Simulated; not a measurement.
```yaml
crystal:
  lattice:
    - [5.14492, 0.00000, 0.00000]
    - [0.00000, 5.14492, 0.00000]
    - [0.00000, 0.00000, 5.14492]
  atoms:
    - { symbol: Co, position: [0.00000, 0.00000, 0.00000] }
    - { symbol: Co, position: [0.00000, 0.50000, 0.50000] }
    - { symbol: Co, position: [0.50000, 0.00000, 0.50000] }
    - { symbol: Co, position: [0.50000, 0.50000, 0.00000] }
    - { symbol: O, position: [0.25000, 0.25000, 0.25000] }
    - { symbol: O, position: [0.25000, 0.75000, 0.75000] }
    - { symbol: O, position: [0.75000, 0.25000, 0.75000] }
    - { symbol: O, position: [0.75000, 0.75000, 0.25000] }
    - { symbol: Co, position: [0.00000, 0.00000, 0.50000] }
    - { symbol: Co, position: [0.00000, 0.50000, 0.00000] }
    - { symbol: Co, position: [0.50000, 0.00000, 0.00000] }
    - { symbol: Co, position: [0.50000, 0.50000, 0.50000] }
    - { symbol: O, position: [0.25000, 0.25000, 0.75000] }
    - { symbol: O, position: [0.25000, 0.75000, 0.25000] }
    - { symbol: O, position: [0.75000, 0.25000, 0.25000] }
    - { symbol: O, position: [0.75000, 0.75000, 0.75000] }
```

Space group Pm-3m (the run itself found Fm-3m); started from the CsCl (B2) prototype, which need not be the ambient phase; spin-polarised.

The calculation used DFT PBEsol, scalar-relativistic, plane waves, PAW.

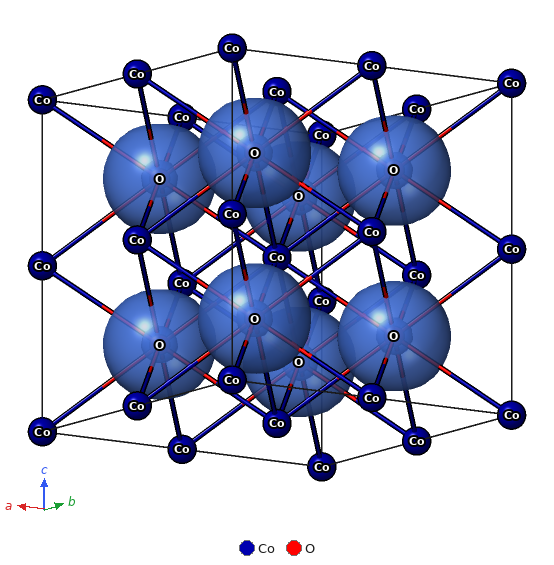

CoO. Isosurface of the electron localisation function at 0.6 (blue), seen at an oblique angle. Only the valence region is drawn (cores and ρ < 0.01 e/Å³ removed). Sticks mark near contacts.

### Identify the bonds, lone pairs and shells in this picture.

The ELF exceeds this value in eight regions wrapped around O (the valence shell of each), counted in one cell of 16 atoms. Regions shared between cells count once. Along the contacts the grid gives the following. Co–O (2.23 Å): the ELF peaks at about 0.80 in the valence shell of O, 0.6 Å from its nucleus, and is about 0.15 at the midpoint (no localised pair shows between them).

### Which magnetic arrangement did the calculation end in?

Antiferromagnetic in this solution, which needn't be the ground state, with every nearest magnetic neighbour opposed; site moments Co: +2.3 μB (×4) and −2.3 μB (×4) in one cell of 16 atoms.

Timing: a run of the PBEsol single point behind this (4 atoms in its input) took 9.5 s on one thread of Arm Neoverse V1, with a peak memory of 0.4 GiB. Command: `dft run input.yaml --threads 1 --pin off --max-ram 2560MiB --backend cpu --events-out ev --progress --plain --runs-dir out`. The host was shared with other jobs. The program was a development build.
